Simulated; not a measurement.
# What a change does: geometry relaxation on LiBr

System: LiBr (Fm-3m, 2 atoms in the cell).
Method of run A: DFT with PBE, PAW plane waves, no spin polarisation.

The structure is a generated one, with these elements put on the sites of a known structure type; it need not be a known phase. Text and figures count atoms from 1; the logs count them from 0 in places.

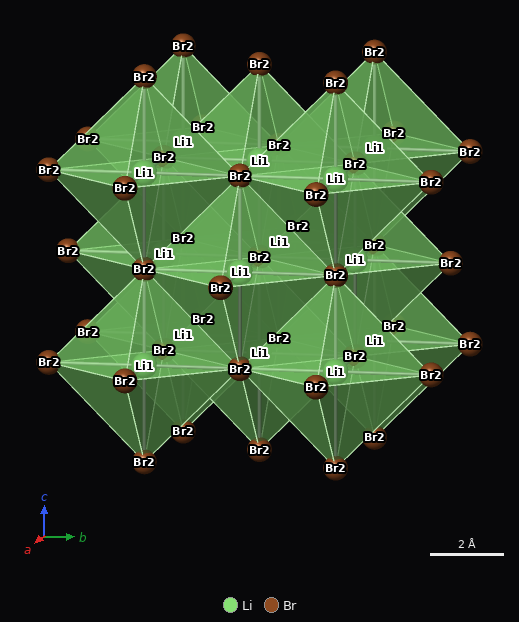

Figure 1. The structure as given in the input (polyhedral view of the cell 4 times as large as that of the calculation, set on its symmetry axes, seen slightly off an axis; polyhedra are completed across the faces of the cell; atoms are numbered from 1 in the order of the input).

### Input file, run A
```yaml
crystal:
  lattice:
    - [0.0, 2.70099, 2.70099]
    - [2.70099, 0.0, 2.70099]
    - [2.70099, 2.70099, 0.0]
  atoms:
    - { symbol: Li, position: [0.0, 0.0, 0.0] }
    - { symbol: Br, position: [0.5, 0.5, 0.5] }
  symmetry: { tolerance: 0.0003 }
kpoints:
  mp_grid: { grid: [6, 6, 6], shift: [0, 0, 0] }
magnetization:
  spin_polarized: false
scf:
  occupations: { method: gaussian, width: 0.0135 }
hamiltonian:
  pseudopotentials: { kind: paw }
  xc: pbe
basis:
  ecutwfc: 420
output:
  forces: true
  stress: true
  eigenvalues: true
relax:
  max_steps: 40
  cell: {}
```

Launched with:
```bash
dft run input.yaml --threads 1 --pin off --max-ram 2560MiB --backend cpu --events-out ev --progress --plain --runs-dir out
```

Hardware: 1 thread of Intel Xeon (Sapphire Rapids), 10 GiB of memory available, shared host.

### Output, shortened to warnings, some set-up lines, iterations and results (run A)
```
Basis set: ecut = 420 eV, 749 PW (Γ), exchange–correlation on 54×54×54 points (8 copies of the dense FFT grid, shifted against one another)
Symmetry: 48 space group operations
k-points: 16 of 216
Initial density: superposition of atomic densities (neutral atoms: chi_scale 0, normalization atom), corrected by the library's trained network
[...]
SCF iter   1: F=—  HF=-2990.946370 eV  |F-HF|=—  |Δ(HF+E_count)|=         —  Δρ=3.98e-4  dr2=1.01e-4  ethr=1.77e-3  ⟨swp⟩=7.5  Hψ=1098  notcnv=0
SCF iter   2: F=—  HF=-2990.946369 eV  |F-HF|=—  |Δ(HF+E_count)|=   1.03e-6  Δρ=1.44e-4  dr2=1.00e-5  ethr=1.01e-6  ⟨swp⟩=3.2  Hψ=456  notcnv=0
SCF iter   3: F=—  HF=-2990.946382 eV  |F-HF|=—  |Δ(HF+E_count)|=   1.26e-5  Δρ=4.34e-5  dr2=4.34e-7  ethr=1.00e-7  ⟨swp⟩=2.1  Hψ=206  notcnv=0
SCF iter   4: F=—  HF=-2990.946383 eV  |F-HF|=—  |Δ(HF+E_count)|=   4.97e-7  Δρ=2.64e-5  dr2=3.93e-7  ethr=4.34e-9  ⟨swp⟩=2.0  Hψ=208  notcnv=0
SCF iter   5: F=-2990.946382 eV  HF=-2990.946382 eV  |F-HF|=2.34e-8  |Δ(HF+E_count)|=   1.13e-7  Δρ=8.21e-6  dr2=3.63e-8  ethr=3.93e-9  ⟨swp⟩=2.1  Hψ=200  notcnv=0
[... 16 lines ...]
SCF iter   3: F=—  HF=-2990.959143 eV  |F-HF|=—  |Δ(HF+E_count)|=   1.76e-5  Δρ=9.76e-6  dr2=2.05e-9  ethr=3.09e-10  ⟨swp⟩=2.0  Hψ=224  notcnv=0
SCF iter   4: F=—  HF=-2990.959144 eV  |F-HF|=—  |Δ(HF+E_count)|=   7.74e-7  Δρ=9.81e-7  dr2=1.53e-10  ethr=2.05e-11  ⟨swp⟩=2.0  Hψ=224  notcnv=0
SCF iter   5: F=-2990.959144 eV  HF=-2990.959144 eV  |F-HF|=4.64e-11  |Δ(HF+E_count)|=  1.10e-10  Δρ=3.05e-7  dr2=1.34e-11  ethr=1.00e-12  ⟨swp⟩=6.8  Hψ=733  notcnv=0
SCF 4 converged in 5 iterations: F = -2990.959144 eV  dr2 = 1.34e-11
relax step   4: F+E_penalty+E_count = -2990.95914414 eV  Δ(F+E_penalty+E_count) = -9.641e-5 eV  max|allowed force component| = 2.258e-29 eV/Å  Δτ_max = 0.0000 Å  P = +0.003 …
basis re-selected at this cell: Δ(F+E_penalty+E_count) = -9.641e-5 eV, ΔP = -0.004 GPa vs the last step (what re-selecting the basis moved, of the pressure what is left beyond the Pulay correction that the steps carried, after the strain that the cell walked since its last selection, with what the …
SCF converged after 5 iterations
Free energy (F): -2990.959144 eV
Harris-Foulkes:  -2990.959144 eV  (|F-HF|=4.64e-11)
Internal energy: -2990.959144 eV  (E = F + TS)
E sigma→0 (E₀):  -2990.959144 eV
Fermi energy:    4.450984 eV
--- Per-component energies (eV) ---
  E_band       = -102.549119
  E_kinetic    = 155.558943
  E_local      = -313.169976  (includes V_loc(G=0)·N_el)
  E_nonlocal   = 37.097840
  E_hartree    = 80.289432
  E_xc         = -275.913193
  E_vxc        = -118.273557  (∫ρ·V_xc dr)
  E_paw        = -2267.624277  (= ΣΔE_a)
  E_vpaw       = -24.341242  (= ΣTr[D̂ρ^β])
  E_aug_tail   = 0.000022  (compensation charges beyond the density's cutoff)
  E_ewald      = -407.197935
  E_smearing   = -0.000000  (= −TS)
  E_closure    = -0.000000  (closes the sum)
  Σ components = -2990.959144   (vs F -2990.959144, Δ=0.00e0)
--- Forces (eV/Å), atoms counted from 1 ---
  atom   1  Li    -0.00000000     0.00000000     0.00000000
  atom   2  Br     0.00000000     0.00000000     0.00000000
  max |Σ_I F_I| component: 4.32e-29 eV/Å
--- Stress (GPa, compression-positive) ---
        0.003267      -0.000000      -0.000000
       -0.000000       0.003267      -0.000000
       -0.000000      -0.000000       0.003267
  P = ⅓ Tr σ = 0.0033 GPa (0.033 kbar)
--- Relaxed structure (3 steps of the walk, 3 accepted, 1 SCFs on fresh bases) ---
  F+E_penalty+E_count = -2990.95914414 eV   max|allowed force component| = 2.258e-29 eV/Å   (the final SCF, on the basis selected at the relaxed cell)
  cell:  # Å, volume = 41.8466 Å³
    - [3.0572232197373543e-34, 2.7555620780401417, 2.7555620780401417]
    - [2.7555620780401417, -1.630536501981499e-33, 2.7555620780401417]
    - [2.7555620780401417, 2.7555620780401417, -1.9362588239552343e-33]
  atoms:
    - { symbol: Li, position: [3.156713781997962e-36, -5.384982333978782e-36, -6.870494701984798e-36] }
    - { symbol: Br, position: [0.49999999999999994, 0.49999999999999994, 0.49999999999999994] }
```

For run B the input was changed thus:
```diff
+  n_extra_bands: 4
+  dispersion: d3bj
+  write_density: true
+  write_potential: true
+  elf: true
+  volumetric_format: npy
```

Predict how the results change.

The total energies belong to different models, so their difference says nothing on which is more stable or more accurate. The gap on the mesh goes from 4.91 to 5.24 eV. The volume per atom goes from 20.92 to 19.47 Å³. The SCF takes 14 iterations over all geometry steps against 18.

### Output, shortened to warnings, some set-up lines, iterations and results (run B)
```
Basis set: ecut = 420 eV, 749 PW (Γ), exchange–correlation on 54×54×54 points (8 copies of the dense FFT grid, shifted against one another)
Symmetry: 48 space group operations
k-points: 16 of 216
Initial density: superposition of atomic densities (neutral atoms: chi_scale 0, normalization atom), corrected by the library's trained network
[...]
SCF iter   1: F=—  HF=-2991.454435 eV  |F-HF|=—  |Δ(HF+E_count)|=         —  Δρ=3.98e-4  dr2=1.01e-4  ethr=1.77e-3  ⟨swp⟩=7.5  Hψ=1098  notcnv=0
SCF iter   2: F=—  HF=-2991.454433 eV  |F-HF|=—  |Δ(HF+E_count)|=   1.03e-6  Δρ=1.44e-4  dr2=1.00e-5  ethr=1.01e-6  ⟨swp⟩=3.2  Hψ=456  notcnv=0
SCF iter   3: F=—  HF=-2991.454446 eV  |F-HF|=—  |Δ(HF+E_count)|=   1.26e-5  Δρ=4.34e-5  dr2=4.34e-7  ethr=1.00e-7  ⟨swp⟩=2.1  Hψ=206  notcnv=0
SCF iter   4: F=—  HF=-2991.454447 eV  |F-HF|=—  |Δ(HF+E_count)|=   4.97e-7  Δρ=2.64e-5  dr2=3.93e-7  ethr=4.34e-9  ⟨swp⟩=2.0  Hψ=208  notcnv=0
SCF iter   5: F=-2991.454446 eV  HF=-2991.454446 eV  |F-HF|=2.34e-8  |Δ(HF+E_count)|=   1.13e-7  Δρ=8.21e-6  dr2=3.63e-8  ethr=3.93e-9  ⟨swp⟩=2.1  Hψ=200  notcnv=0
[... 10 lines ...]
SCF iter   2: F=—  HF=-2991.454997 eV  |F-HF|=—  |Δ(HF+E_count)|=   1.44e-5  Δρ=3.97e-6  dr2=1.38e-9  ethr=1.39e-10  ⟨swp⟩=4.1  Hψ=353  notcnv=0
SCF iter   3: F=—  HF=-2991.454997 eV  |F-HF|=—  |Δ(HF+E_count)|=   3.14e-9  Δρ=1.97e-6  dr2=3.39e-10  ethr=1.38e-11  ⟨swp⟩=2.1  Hψ=195  notcnv=0
SCF iter   4: F=-2991.454997 eV  HF=-2991.454997 eV  |F-HF|=4.55e-13  |Δ(HF+E_count)|=   1.07e-9  Δρ=5.22e-8  dr2=1.33e-12  ethr=1.00e-12  ⟨swp⟩=5.2  Hψ=755  notcnv=0
SCF 3 converged in 4 iterations: F = -2991.454997 eV  dr2 = 1.33e-12
relax step   3: F+E_penalty+E_count = -2991.45499749 eV  Δ(F+E_penalty+E_count) = +2.785e-5 eV  max|allowed force component| = 3.464e-30 eV/Å  Δτ_max = 0.0000 Å  P = -0.004 …
basis re-selected at this cell: Δ(F+E_penalty+E_count) = +2.785e-5 eV, ΔP = +0.001 GPa vs the last step (what re-selecting the basis moved, of the pressure what is left beyond the Pulay correction that the steps carried, after the strain that the cell walked since its last selection, with what the …
SCF converged after 4 iterations
Free energy (F): -2991.454997 eV
Harris-Foulkes:  -2991.454997 eV  (|F-HF|=4.55e-13)
Internal energy: -2991.454997 eV  (E = F + TS)
E sigma→0 (E₀):  -2991.454997 eV
Fermi energy:    5.267675 eV
--- Per-component energies (eV) ---
  E_band       = -97.120411
  E_kinetic    = 156.486824
  E_local      = -299.552164  (includes V_loc(G=0)·N_el)
  E_nonlocal   = 37.269453
  E_hartree    = 75.920161
  E_xc         = -276.325444
  E_vxc        = -118.821537  (∫ρ·V_xc dr)
  E_paw        = -2267.640463  (= ΣΔE_a)
  E_vpaw       = -24.343321  (= ΣTr[D̂ρ^β])
  E_aug_tail   = 0.000023  (compensation charges beyond the density's cutoff)
  E_ewald      = -417.098960
  E_disp       = -0.514427  (pairwise vdW)
  E_smearing   = -0.000000  (= −TS)
  E_closure    = 0.000000  (closes the sum)
  Σ components = -2991.454997   (vs F -2991.454997, Δ=0.00e0)
--- Forces (eV/Å), atoms counted from 1 ---
  atom   1  Li    -0.00000000     0.00000000     0.00000000
  atom   2  Br     0.00000000    -0.00000000     0.00000000
  max |Σ_I F_I| component: 6.75e-30 eV/Å
--- Stress (GPa, compression-positive) ---
       -0.004174      -0.000000      -0.000000
       -0.000000      -0.004174      -0.000000
       -0.000000       0.000000      -0.004174
  P = ⅓ Tr σ = -0.0042 GPa (-0.042 kbar)
--- Relaxed structure (2 steps of the walk, 2 accepted, 1 SCFs on fresh bases) ---
  F+E_penalty+E_count = -2991.45499749 eV   max|allowed force component| = 3.464e-30 eV/Å   (the final SCF, on the basis selected at the relaxed cell)
  cell:  # Å, volume = 38.9368 Å³
    - [-5.35014063454037e-34, 2.690151009118987, 2.690151009118987]
    - [2.690151009118987, -5.60490923618515e-34, 2.690151009118987]
    - [2.690151009118987, 2.690151009118987, -6.878752244409048e-34]
  atoms:
    - { symbol: Li, position: [-1.856890459982609e-36, 1.1605565374891306e-36, 1.8104681984830437e-36] }
    - { symbol: Br, position: [0.5, 0.5, 0.5] }
```

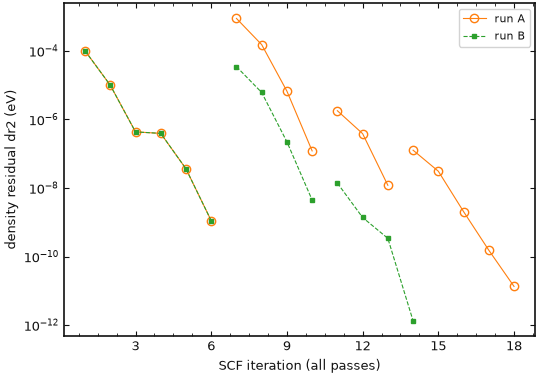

Figure 2. Convergence of the two runs: density residual dr2 against the SCF iteration. A break in a curve parts two SCF passes. Run A takes 18 iterations in all, and run B takes 14.

### The two runs side by side

```tsv
quantity	run A	run B
outcome	converged	converged
free energy per atom (eV)	−1495.4796	−1495.7275
gap on the mesh (eV)	4.91	5.24
pressure (GPa)	0.00	0.00
volume per atom (Å³)	20.92	19.47
largest force (eV/Å)	0.000	0.000
SCF iterations	18	14
irreducible k-points	16	16
wall time (shared host)	1.7 s	1.4 s
```
